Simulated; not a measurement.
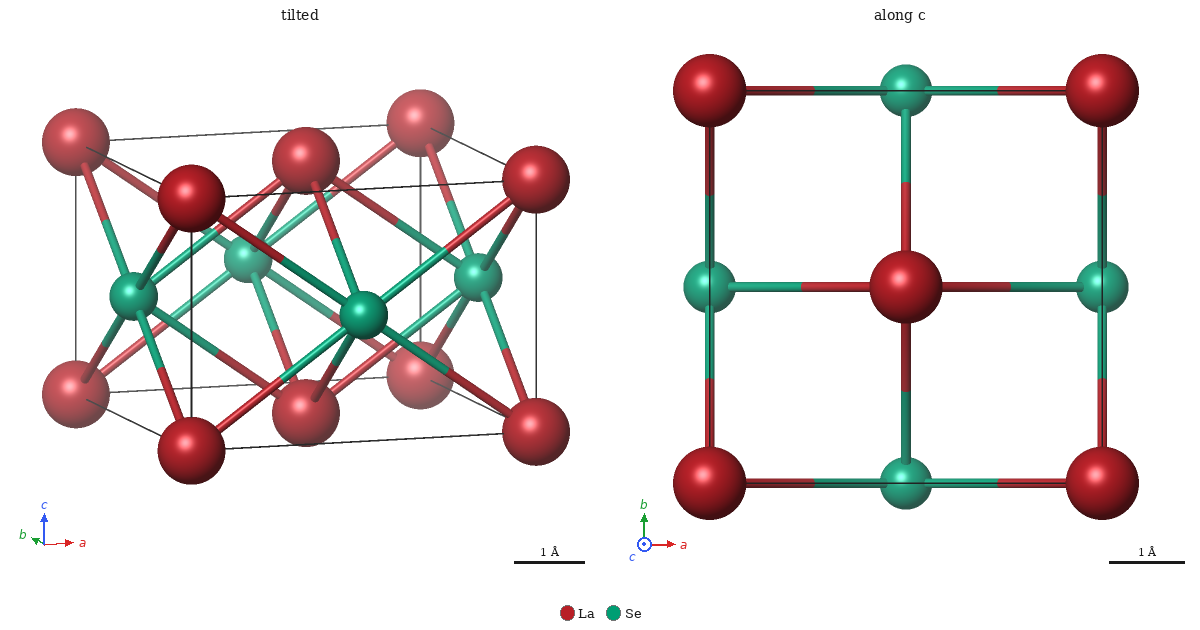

This ball-and-stick model is shown slightly off an axis and along the c axis. The frame is the unit cell; atoms at its boundary are shown with their periodic copies.

LaSe, a = 5.261 Å, b = 5.261 Å, c = 3.701 Å, α = 90.00°, β = 90.00°, γ = 90.00°. Strictly the space group is P4/mmm (No. 123, within 0.01 Å). It is a distorted form of a primitive cubic structure, space group Pm-3m (No. 221) within 0.25 Å: caesium chloride (CsCl, B2) type. Its origin is a structure type filled with these elements by a generator (whether the compound takes this form wasn't checked). Earlier steps of the study, as a rule a relaxation of our own, may have changed the cell and positions, so they can lie some per cent off the listed ones. The program was used for an electronic-structure calculation on it.

This one geometry was computed with an electronic-structure code (DFT, plane waves, PAW) at four levels of theory: LDA, PBEsol, r2SCAN and PBE with spin-orbit coupling.

> Which level gives the highest pressure at this volume, and what does that say about its equilibrium volume?

Highest: r2SCAN (0.1 GPa) and PBE with spin-orbit coupling (0.0 GPa), which points to the largest equilibrium volume. Lowest, with the smallest volume: LDA (-5.3 GPa). Levels within 0.5 GPa of each other can't be told apart.

> How does the band gap change with the level of theory?

All levels give a metal.

> Collect the results in a table.

| level | cutoff (eV) | k-mesh of the run's cell | gap (eV) | pressure (GPa) |
| --- | --- | --- | --- | --- |
| LDA | 420 | 6×6×10 | metal | -5.3 |
| PBEsol | 420 | 6×6×10 | metal | -3.5 |
| r2SCAN | 500 | 6×6×10 | metal | 0.1 |
| PBE with spin-orbit coupling | 420 | 6×6×10 | metal | 0.0 |

Gaps are taken on the k-mesh, the band path or extra points of each run.

Wall times with 4 atoms in the input: LDA single point, 8 s; PBEsol single point, 8.1 s; r2SCAN single point, 21 s; PBE single point with spin-orbit coupling, 87 s. They ran on 2 threads of Arm Neoverse V1. Launch command: `dft run input.yaml --threads 2 --pin off --max-ram 2662MiB --backend cpu --events-out ev --progress --plain --runs-dir out`. Each time covers all that its run computed. The hosts were shared, and the program was a development build.
